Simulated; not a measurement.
**Geometry relaxation, with input and output: ZnSe (part 2 of 3)**

ZnSe (16 atoms in the cell); DFT PBE, scalar-relativistic, plane waves, PAW, no spin polarisation; cutoff 420 eV, 1×1×11 k-mesh, Gaussian smearing of 0.05 eV. It belongs to a series of runs on one base structure; here: (4,4) tube.

Geometry of the input (Å; fractional positions):
```
17.4000  0.0000  0.0000
0.0000  17.7000  0.0000
0.0000  0.0000  4.0892
Zn 0.7443  0.5643  0.5000
Zn 0.6264  0.7153  0.0000
Zn 0.4346  0.7401  0.5000
Zn 0.2810  0.6243  0.0000
Zn 0.2557  0.4357  0.5000
Zn 0.3736  0.2847  0.0000
Zn 0.5654  0.2599  0.5000
Zn 0.7190  0.3757  0.0000
Se 0.7298  0.6305  0.0000
Se 0.5687  0.7520  0.5000
Se 0.3673  0.7259  0.0000
Se 0.2436  0.5675  0.5000
Se 0.2702  0.3695  0.0000
Se 0.4313  0.2480  0.5000
Se 0.6327  0.2741  0.0000
Se 0.7564  0.4325  0.5000
```

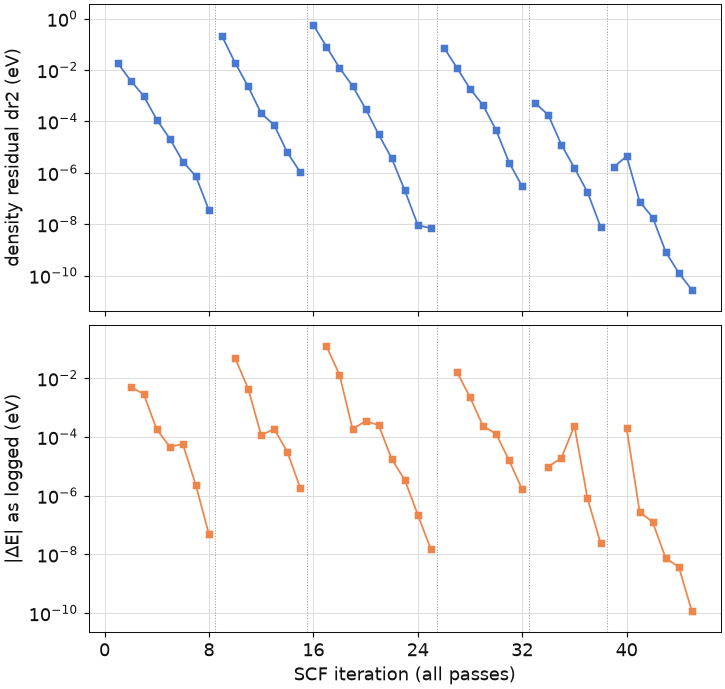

**Figure 1.** Convergence of the self-consistent field: density residual dr2 and size of the energy change against the SCF iteration. The dotted lines part the SCF passes of the relaxation: geometry steps, rejected trials and re-solves on a re-selected basis. The 6 passes take 6 to 10 iterations each, 45 in all.

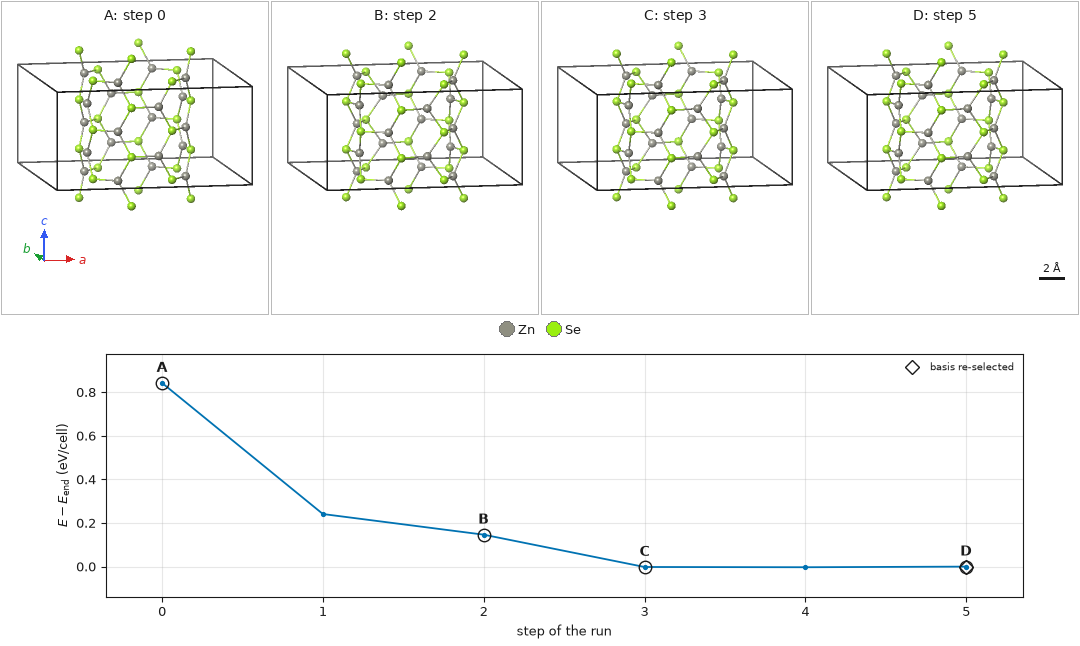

**Figure 2.** Frames of the relaxation (ball-and-stick view of the 2 repeat of the cell, with the vacuum cut short, with bonded neighbours outside it, seen slightly off an axis) above the curves, on which the letters mark them (the first geometry is step 0 here and step 1 in the log).

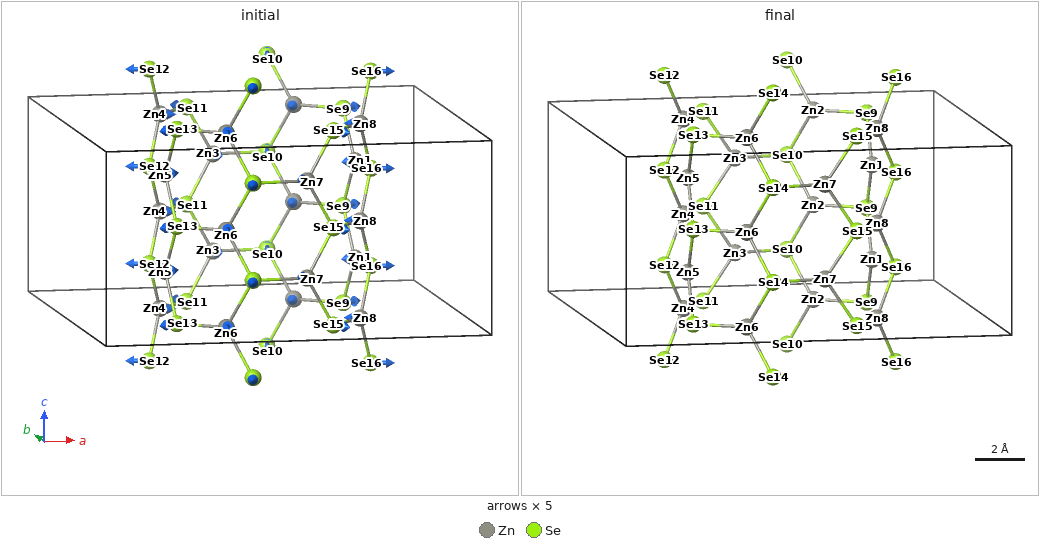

**Figure 3.** Before (left) and after (right) the relaxation, at one scale (ball-and-stick view of the 2 repeat of the cell, with the vacuum cut short, with bonded neighbours outside it, seen slightly off an axis). The blue arrows give the displacements (without the part carried along by the change of the cell), magnified 5 times. The largest moves relative to the cell, 0.20 Å, are those of 8 atoms (Se9, Se10, Se11, Se12 and others). By element the largest moves are Se 0.20 Å, Zn 0.14 Å. Along the periodic axis the drawn cell goes c 8.178 → 7.968 Å (−2.6 %). Distances before and after: Zn1–Se16 2.343 → 2.381 Å, Zn1–Se9 2.369 → 2.399 Å. Among the angles that change: Zn6–Se14–Zn7 113.4° → 106.2°, Se14–Zn6–Se14 119.3° → 112.3°, Zn6–Se14–Zn6 119.3° → 112.3°. Over 4 geometry steps the energy falls by 0.845 eV per cell of the calculation. The largest force component goes from 0.57 to 0.0014 eV/Å. A last SCF at the same geometry on a re-selected plane-wave basis shifts the energy by +2.9 meV per cell of the calculation. (Atoms are counted from 1 in the order of the input.)

```
basis re-selected at this cell: Δ(F+E_penalty+E_count) = +2.873e-3 eV, ΔP = -0.001 GPa vs the last step (what re-selecting the basis moved, of the pressure what is left beyond the Pulay correction that the steps carried, after the strain that the cell walked since its last selection, with what the two solves' SCF thresholds leave and, on support functions, any second-order correction that the steps lacked; it is no measure of the basis error at this ecutwfc). The dense FFT grid was sized anew with the basis: this SCF ran on 120×120×27 points, the steps before it on 120×120×30, so part of this shift can come from that change (see relax.cell in the input reference). This SCF's stress stands 3.11e-3 GPa from its target on what of the cell is left free (relax.cell.stress_tol is 3.00e-2 GPa) and its largest allowed force component is 1.42e-3 eV/Å (relax.f_tol is 2.00e-2 eV/Å): within both
WARN: The output density's exchange-correlation potential varies sharply where the density is thin. Do not read a vacuum level from v_tot or v_xc, or from such a field of the output density. On a cell that repeats whose density bears no net charge and no dipole along the vacuum's axis use v_es (v_loc + v_h of the components); under efield.dipole_correction with no amplitude use v_es + v_field, which holds any external_charges[].barrier, or the levels of the report's work_function block, which leave it out; under a non-zero efield.amplitude the vacuum is tilted and has no level; on a cell that repeats and bears such a dipole with no correction it is tilted too, and efield.dipole_correction with no amplitude gives each side of its ramp a level where efield: is served; in a cell that repeats whose density bears a net charge (total_charge, or a fill off its count) it is curved and has none; of a slab under crystal.periodic whose density bears no net charge use v_es, which has a level on each side, short of where the two are joined; of another it falls or rises all the way out and has none; of a slab beside external_charges read slab_vacuum_level instead, which it has where they leave it neutral. The grid or the basis barely resolves most such structure, and the values can differ between equally converged runs; as a rule a tighter scf.convergence.dr2_threshold does not remove it. Where the density itself ripples (under the LDA too) a higher basis.ecutwfc lessens it. The files hold the spikes' plane waves up to the density's cutoff. Files: v_tot_of_output_density and the like, and their columns of v_z.tsv (output.write_potential); v_xc_of_output_density and the like, and their columns of v_comp_z.tsv (output.write_potential_components). Measured: with its Gaussian average of σ = 0.25 Å subtracted twice, the exchange-correlation potential is over 0.1 eV at 9799 of the grid points where the equally averaged density (valence and model cores) is under 1e-3 e/Å³, and 1.23 eV at the most among them, at an averaged density of 8.3e-5 e/Å³. The input density's (outcome.potential() and, of a run that writes arrays, v_tot and v_xc) is over 0.1 eV, so measured, at 9795 points of its own thin density, 1.23 eV at the most. See output.write_potential in the manual, Limitations
SCF converged after 7 iterations
Free energy (F): -70313.401088 eV
Harris-Foulkes:  -70313.401088 eV  (|F-HF|=1.46e-11)
Internal energy: -70313.401088 eV  (E = F + TS)
E sigma→0 (E₀):  -70313.401088 eV
Fermi energy:    -0.966093 eV
--- Per-component energies (eV) ---
  E_band       = -4950.844852
  E_kinetic    = 1988.184559
  E_local      = -100421.598030  (includes V_loc(G=0)·N_el)
  E_nonlocal   = 144.749296
  E_hartree    = 47974.717612
  E_xc         = -1924.326084
  E_vxc        = -1190.834014  (∫ρ·V_xc dr)
  E_paw        = -29911.887748  (= ΣΔE_a)
  E_vpaw       = -1420.773896  (= ΣTr[D̂ρ^β])
  E_aug_tail   = -0.007686  (compensation charges beyond the density's cutoff)
  E_ewald      = 11836.766992
  E_smearing   = -0.000000  (= −TS)
  E_closure    = -0.000000  (closes the sum)
  Σ components = -70313.401088   (vs F -70313.401088, Δ=0.00e0)
--- Forces (eV/Å), atoms counted from 1 ---
  atom   1  Zn     0.00107391    -0.00108298     0.00000000
  atom   2  Zn     0.00142122     0.00005500     0.00000000
  atom   3  Zn     0.00107060     0.00107341     0.00000000
  atom   4  Zn    -0.00005818     0.00139570     0.00000000
  atom   5  Zn    -0.00107391     0.00108298     0.00000000
  atom   6  Zn    -0.00142122    -0.00005500     0.00000000
  atom   7  Zn    -0.00107060    -0.00107341     0.00000000
  atom   8  Zn     0.00005818    -0.00139570     0.00000000
  atom   9  Se    -0.00032231     0.00107999     0.00000000
  atom  10  Se    -0.00111831     0.00042334     0.00000000
  atom  11  Se    -0.00106569    -0.00033910     0.00000000
  atom  12  Se    -0.00047017    -0.00110764     0.00000000
  atom  13  Se     0.00032231    -0.00107999     0.00000000
  atom  14  Se     0.00111831    -0.00042334     0.00000000
  atom  15  Se     0.00106569     0.00033910     0.00000000
  atom  16  Se     0.00047017     0.00110764     0.00000000
  max |Σ_I F_I| component: 4.34e-19 eV/Å
--- Stress (GPa, compression-positive) ---
        0.001619      -0.000019       0.000000
       -0.000019       0.001779      -0.000000
        0.000000      -0.000000      -0.003114
  P = ⅓ Tr σ = 0.0001 GPa (0.001 kbar)
--- Band table (eV; the first three rows and the last of 6) ---
  k-point 0: bands = ["-48.5297", "-48.5297", "-48.5297", "-48.5297", "-48.5294", "-48.5294", "-48.5294", "-48.5294", "-48.5275", "-48.5275", "-48.5274", "-48.5274", "-48.5272", "-48.5272", "-48.5271", "-48.5271", "-48.4793", "-48.4793", "-48.4792", "-48.4792", "-48.4789", "-48.4789", "-48.4789", "-48.4789", "-48.4767", "-48.4767", "-48.4767", "-48.4767", "-48.4764", "-48.4764", "-48.4764", "-48.4764", "-48.4619", "-48.4619", "-48.4618", "-48.4618", "-48.4616", "-48.4616", "-48.4615", "-48.4615", "-14.4500", "-14.3764", "-14.3764", "-14.1907", "-14.1905", "-13.9914", "-13.9914", "-13.9044", "-8.4693", "-8.4328", "-8.4328", "-8.4042", "-8.4042", "-8.4009", "-8.3874", "-8.3873", "-8.3407", "-8.3405", "-8.3153", "-8.3153", "-8.2565", "-8.2443", "-8.2442", "-8.2129", "-8.2058", "-8.1954", "-8.1953", "-8.1499", "-8.1497", "-8.1005", "-8.1005", "-8.0827", "-8.0823", "-8.0823", "-8.0805", "-8.0803", "-8.0786", "-8.0738", "-8.0738", "-8.0706", "-8.0467", "-8.0430", "-8.0430", "-8.0235", "-8.0234", "-7.9993", "-7.9993", "-7.9840", "-6.2228", "-5.8490", "-5.8489", "-5.0343", "-5.0342", "-4.6361", "-4.5955", "-4.5954", "-3.3387", "-3.2677", "-3.2658", "-3.1676", "-3.1675", "-3.0119", "-3.0117", "-2.8939", "-2.8937", "-2.7334", "-2.7332", "-2.6791", "-2.4641", "-2.2536", "-2.2535", "-2.0347", "0.1025", "0.7009", "0.7034", "1.2765", "1.2867", "1.3236", "1.3513", "1.3622", "1.3628", "2.1735", "2.1742", "2.6687", "2.8781", "2.8813", "2.9840", "3.0515", "3.2973", "3.3744", "3.6398", "3.6600", "3.7866", "4.0359", "4.0891"]
  k-point 1: bands = ["-48.5297", "-48.5297", "-48.5297", "-48.5297", "-48.5294", "-48.5294", "-48.5294", "-48.5294", "-48.5275", "-48.5275", "-48.5274", "-48.5274", "-48.5272", "-48.5272", "-48.5271", "-48.5271", "-48.4793", "-48.4793", "-48.4792", "-48.4792", "-48.4789", "-48.4789", "-48.4789", "-48.4789", "-48.4767", "-48.4767", "-48.4767", "-48.4767", "-48.4764", "-48.4764", "-48.4764", "-48.4764", "-48.4619", "-48.4619", "-48.4618", "-48.4618", "-48.4616", "-48.4616", "-48.4615", "-48.4615", "-14.4182", "-14.3468", "-14.3468", "-14.1669", "-14.1667", "-13.9747", "-13.9746", "-13.8910", "-8.4731", "-8.4418", "-8.4418", "-8.3910", "-8.3909", "-8.3861", "-8.3834", "-8.3833", "-8.3242", "-8.3241", "-8.3204", "-8.3204", "-8.2677", "-8.2321", "-8.2321", "-8.2091", "-8.1968", "-8.1926", "-8.1926", "-8.1518", "-8.1516", "-8.1054", "-8.1054", "-8.0831", "-8.0831", "-8.0819", "-8.0812", "-8.0811", "-8.0804", "-8.0785", "-8.0755", "-8.0755", "-8.0417", "-8.0372", "-8.0372", "-8.0180", "-8.0179", "-7.9887", "-7.9886", "-7.9635", "-6.1877", "-5.8316", "-5.8315", "-5.0555", "-5.0553", "-4.6100", "-4.5933", "-4.5932", "-3.6410", "-3.4645", "-3.4644", "-3.2887", "-3.2872", "-3.1214", "-3.1212", "-2.9528", "-2.9525", "-2.8635", "-2.8634", "-2.6609", "-2.6138", "-2.4793", "-2.4792", "-2.3662", "0.4650", "0.9684", "0.9711", "1.4090", "1.5553", "1.5668", "1.6273", "1.6685", "1.6694", "2.1610", "2.1618", "2.8388", "2.9296", "2.9901", "2.9952", "3.0137", "3.3739", "3.5001", "3.7435", "3.7631", "3.8673", "4.1102", "4.1844"]
  k-point 2: bands = ["-48.5297", "-48.5297", "-48.5296", "-48.5296", "-48.5294", "-48.5294", "-48.5293", "-48.5293", "-48.5275", "-48.5275", "-48.5274", "-48.5274", "-48.5272", "-48.5272", "-48.5271", "-48.5271", "-48.4793", "-48.4793", "-48.4792", "-48.4792", "-48.4790", "-48.4790", "-48.4789", "-48.4789", "-48.4767", "-48.4767", "-48.4767", "-48.4767", "-48.4764", "-48.4764", "-48.4764", "-48.4764", "-48.4619", "-48.4619", "-48.4618", "-48.4618", "-48.4615", "-48.4615", "-48.4615", "-48.4615", "-14.3283", "-14.2636", "-14.2635", "-14.1016", "-14.1014", "-13.9305", "-13.9305", "-13.8568", "-8.4775", "-8.4469", "-8.4469", "-8.3875", "-8.3875", "-8.3469", "-8.3419", "-8.3419", "-8.3236", "-8.3236", "-8.2914", "-8.2913", "-8.2821", "-8.2164", "-8.2164", "-8.1966", "-8.1923", "-8.1829", "-8.1829", "-8.1565", "-8.1564", "-8.1202", "-8.1202", "-8.1003", "-8.0841", "-8.0837", "-8.0836", "-8.0810", "-8.0809", "-8.0760", "-8.0751", "-8.0751", "-8.0304", "-8.0234", "-8.0234", "-8.0025", "-8.0023", "-7.9554", "-7.9554", "-7.9075", "-6.0994", "-5.8131", "-5.8130", "-5.1855", "-5.1853", "-4.6816", "-4.6815", "-4.5982", "-4.2568", "-4.0339", "-4.0338", "-3.5584", "-3.5582", "-3.4434", "-3.4432", "-3.2158", "-3.0820", "-3.0806", "-2.8069", "-2.8067", "-2.7602", "-2.7602", "-2.6606", "-2.6261", "1.0402", "1.3964", "1.3992", "1.5951", "1.9563", "1.9675", "2.0197", "2.0667", "2.0676", "2.0909", "2.0918", "2.7173", "2.7796", "3.3739", "3.3840", "3.4657", "3.5101", "3.7500", "3.9928", "4.0120", "4.1083", "4.1868", "4.2051"]
```

Time and hardware: a run of the PBE cell relaxation behind this (16 atoms in its input) needed 6.5 min of wall time on 4 threads of AMD EPYC (Zen 3), with a peak memory of 4 GiB. Launch command: `dft run input.yaml --threads 4 --pin off --max-ram 11264MiB --backend cpu --events-out ev --progress --plain --runs-dir out`. The host was shared with other jobs. The program was a development build.
